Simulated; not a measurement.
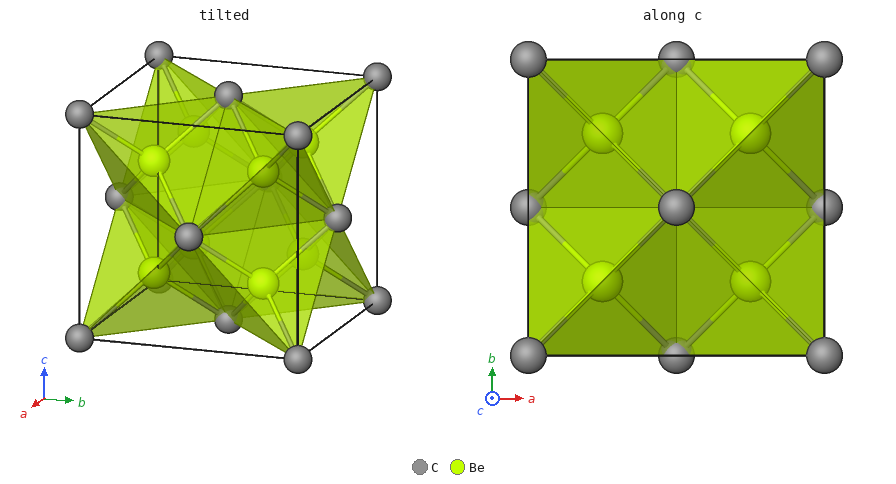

Polyhedral representation of a periodic structure, projected slightly off an axis and along the c axis. One conventional unit cell is outlined, and atoms on its boundary appear in each equivalent place.

Be$_{2}$C, antifluorite, space group Fm-3m (No. 225), a = 4.307 Å, b = 4.307 Å, c = 4.307 Å, α = 90.00°, β = 90.00°, γ = 90.00°. The structure was taken from a structure type filled with these elements by a generator (whether the compound takes this form wasn't checked). The cell was then strained or its atoms displaced on purpose. The program was used for an electronic-structure calculation on it.

This one geometry was computed with an electronic-structure code (DFT, plane waves, PAW) at three levels of theory: HSE06, PBE and r2SCAN. It was relaxed with r2SCAN and then strained.

Question: Which level gives the highest pressure at this volume, and what does that say about its equilibrium volume?

Answer: Highest: PBE (3.1 GPa), which points to the largest equilibrium volume. Lowest, with the smallest volume: HSE06 (-0.1 GPa). Levels within 0.5 GPa of each other can't be told apart.

Question: How does the band gap change with the level of theory?

Answer: PBE: a gap of 1.18 eV, indirect; r2SCAN: a gap of 1.54 eV, indirect; HSE06: a gap of 1.92 eV, indirect.

Question: Collect the results in a table.

Answer:
| level | cutoff (eV) | k-mesh of the run's cell | gap (eV) | pressure (GPa) |
| --- | --- | --- | --- | --- |
| HSE06 | 420 | 8×8×8 | 1.92 | -0.1 |
| PBE | 420 | 10×10×10 | 1.18 | 3.1 |
| r2SCAN | 500 | 10×10×10 | 1.54 | 2.1 |

Gaps are taken on the k-mesh or band path of each run.

Wall-clock times with 3 atoms in the input: PBE single point, 0.41 s; r2SCAN single point, 0.74 s; HSE06 single point, 13 s. They ran on 4 threads (processor not recorded). Each time covers all that its run computed. The program was a development build.
